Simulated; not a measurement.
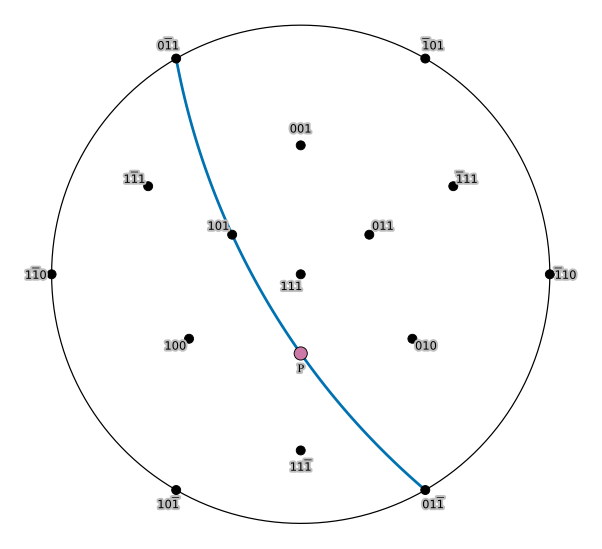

For In, the input geometry of an electronic-structure calculation (not necessarily at equilibrium); the starting structure was generated, so it need not be a known form of this composition: stereographic projection of plane normals (upper hemisphere) centred on (1 1 1). Geometry calculated from the standardised cell; symmetry tolerance 0.002 Å.

a = 4.795 Å, b = 4.795 Å, c = 4.795 Å, α = 90.00°, β = 90.00°, γ = 90.00°.

Index the pole marked P.

Answer. P is (1 1 0), 35.3° from the centre.

Which zone does the coloured great circle trace?

Answer. The zone [1 −1 −1]: its poles satisfy h − k − l = 0.

What is the angle between the normals of (−1 1 0) and (1 −1 0), and what are their d_hkl = 1/|g|?

Answer. 180.0°; d = 3.391 Å and 3.391 Å.

Timing: the PBE single point behind this took 7.8 s (wall time) on 2 threads (processor not recorded). The program was a development build.
